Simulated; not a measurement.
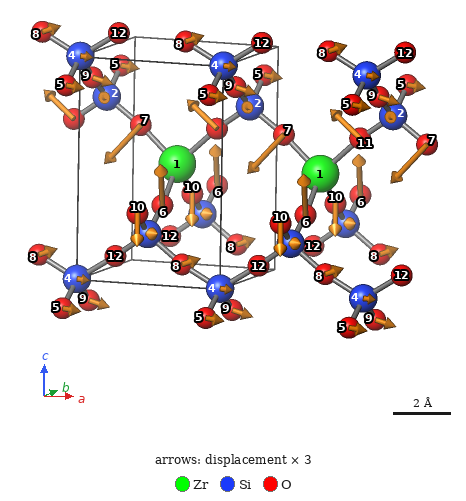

A relaxation of crystalline ZrSi₃O₈ (a generated structure, set up in P1) (coarse preliminary run). The starting structure is drawn; orange arrows show the displacements (the part carried along by the change of the cell is left out), 3 times their true length.

The picture is a ball-and-stick view of the cell of the calculation, repeated 2 × 1 × 1 with one cell outlined, seen slightly off an axis.

Method: DFT PBE, scalar-relativistic, plane waves, PAW. Set-up: plane-wave cutoff 420 eV; k-point mesh 4 × 4 × 2; occupations gaussian; smearing width 0.1 eV; no spin polarisation; cell and atoms relaxed; force threshold 0.025 eV/Å; at most 60 steps.

### What happened in the run?

An O atom moves most relative to the cell: 0.74 Å along [−3 1 −2]. By element the largest moves are O 0.74 Å, Si 0.22 Å, Zr 0.15 Å. The volume changes by −10.0 %, with a 5.469 → 5.380 Å (−1.6 %), b 5.641 → 5.386 Å (−4.5 %), c 7.994 → 7.650 Å (−4.3 %), α 87.4° → 90.0°, β 90.9° → 90.0°, γ 90.5° → 89.2°. Among the contacts that change: O–Si 1.773 → 1.627 Å, O–Si 1.507 → 1.626 Å, O–Si 1.528 → 1.631 Å, O–Si 1.703 → 1.629 Å. Bond angles that change, for instance: Zr–O–Si 172.8° → 141.0°, Zr–O–Si 172.2° → 141.2°, Zr–O–Si 173.4° → 144.2°. The space group, which depends on the tolerance, stays P1 (No. 1). The energy falls by 1.360 eV per cell of the calculation in 11 accepted moves (16 points after the start). Largest force component: 5.1 eV/Å at the start, 0.015 eV/Å at the end. The pressure goes from 0.03 to −0.12 GPa. The line search rejected the trial steps at points 8, 10, 12 of the run, counted from 0. At 2 points the geometry stayed and the basis and grid were re-selected for the new cell (energy shift of 31.5 meV per cell of the calculation at most each time).

The PBE cell relaxation behind this (12 atoms in its input) took 6.7 min of wall time on one thread of Arm Neoverse V1, with a peak memory of 0.51 GiB. The command was `dft run input.yaml --threads 1 --pin off --max-ram 2560MiB --backend cpu --events-out ev --progress --plain --runs-dir out`. The host was shared, so the time is rough. The program was a development build.
